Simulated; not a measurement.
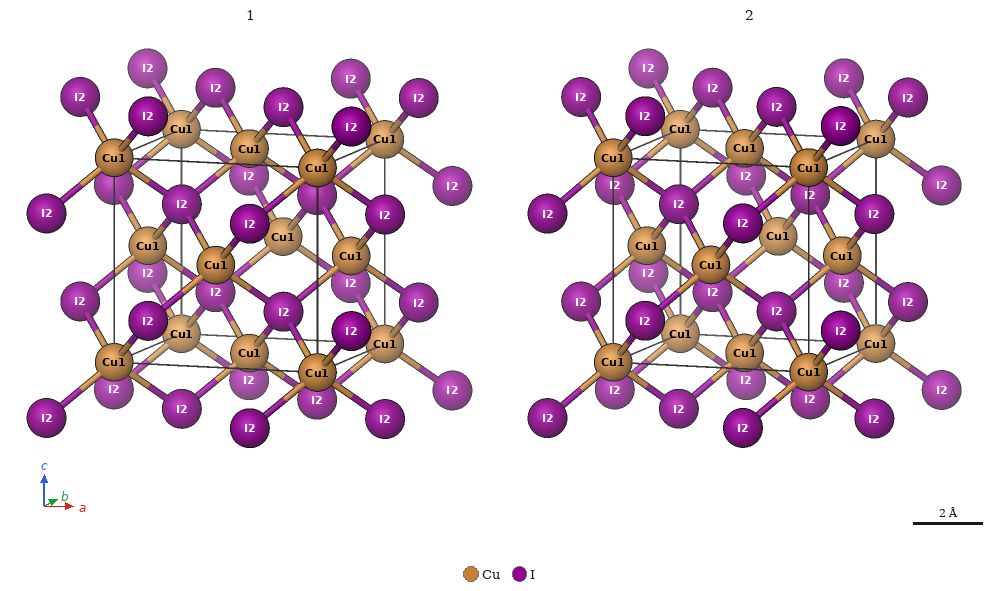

Two geometries of solid CuI (built on the zincblende type) at its r2SCAN-relaxed geometry: one is the relaxed structure, the other was perturbed away from it. Style: ball-and-stick. Shown: the conventional cell (4 times the calculation's cell), slightly off an axis. Lengths and directions refer to the drawn axes.

Level of theory: DFT, r2SCAN, plane waves, PAW. Settings: plane-wave cutoff 500 eV; k-point mesh 8 × 8 × 8; occupations fixed; no spin polarisation.

Which is the distorted one, and what does the distortion cost?

Structure 1 is the perturbed one. The cell is strained by +4.0 % along a and none across it (volume +4.0 %). The atoms were relaxed with r2SCAN under that strain, and this is a single point on that geometry. Energy change: +7.4 meV per atom. Pressure: 0.0 GPa before, −1.6 GPa after. The principal stresses (compression positive) are −2.1 GPa along a and −1.3 GPa across it. All forces vanish by symmetry. Some distances before and after: Cu–I 2.608 → 2.644 Å. The space group (tolerance 0.01 Å) goes from F-43m (No. 216) to I-4m2 (No. 119).

Cost: of two timed runs behind this (r2SCAN single point; inputs of 2 atoms), the shorter needed 14 s of wall time and the longer 20 s, on 2 threads (processor not recorded). Launch command: `dft run input.yaml --threads 2 --pin off --max-ram 2211MiB --backend cpu --events-out ev --progress --plain --runs-dir out`. The program was a development build.
